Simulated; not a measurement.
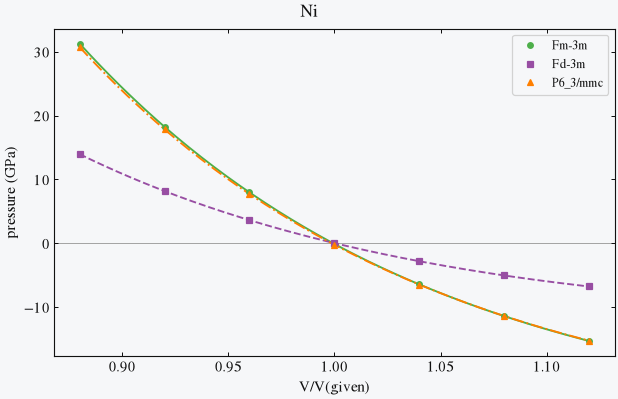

Calculation: plane-wave DFT, scalar-relativistic PAW made under PBE with cores redone for the functional, no dispersion; the given relaxed cell is scaled uniformly, energy at zero smearing counts from the unscaled cell, pressure at the given Fermi-Dirac smearing is positive in compression. Level: RPBE, spin-polarised.

wave cutoff 420 eV; smearing width 0.05 eV.

Caption: Pressure against V/V(given), with one curve for each structure, for Ni.

Settings that differ: Fm-3m: k mesh 25×25×25; Fd-3m: k mesh 12×12×12; P6_3/mmc: k mesh 16×16×5; V(given) differs: Fm-3m 11.22 Å³/atom, Fd-3m 17.21 Å³/atom, P6_3/mmc 11.24 Å³/atom.

The fitted equilibrium volumes, smallest first, are Fm-3m 11.20, P6_3/mmc 11.22, Fd-3m 17.20 Å³/atom. The fitted bulk moduli, smallest first, are Fd-3m 80, P6_3/mmc 177, Fm-3m 179 GPa. For Fm-3m, the pressure falls from 31.29 GPa at V/V(given) 0.88 to −15.31 GPa at 1.12, and changes sign near 1.00. For Fd-3m, the pressure falls from 13.96 GPa at V/V(given) 0.88 to −6.77 GPa at 1.12, and changes sign near 1.00. For P6_3/mmc, the pressure falls from 30.74 GPa at V/V(given) 0.88 to −15.26 GPa at 1.12, and changes sign near 1.00.

Limits of the calculation: search for a lower magnetic state is off (Fd-3m, P6_3/mmc).

Input of one of the runs behind the figure:
```
crystal:
  lattice:
    - [0.0, 2.5470816316, 2.5470816316]
    - [2.5470816316, 0.0, 2.5470816316]
    - [2.5470816316, 2.5470816316, 0.0]
  atoms:
    - { symbol: Ni, position: [0.125, 0.125, 0.125], spin: -0.852 }
    - { symbol: Ni, position: [0.875, 0.875, 0.875], spin: -0.852 }
hamiltonian:
  xc: rpbe
  pseudopotentials:
    kind: paw
    paw:
      Ni: "pseudopotentials/Ni.paw"
basis:
  ecutwfc: 420
  fft_grid_basis: typed
kpoints:
  mp_grid: { grid: [12, 12, 12], shift: [0, 0, 0] }
magnetization:
  spin_polarized: true
scf:
  occupations: { method: fermi_dirac, width: 0.05 }
  lower_state_search: "off"
output:
  stress: true
  write_density: true
  write_potential: true
  elf: true
  volumetric_format: npy
```

Timing: 21 timed runs behind this (RPBE equation of state) took 3.9 to 21 s of wall time each (median 6.2 s), on 2 to 4 threads (processor not recorded). The program was a development build.
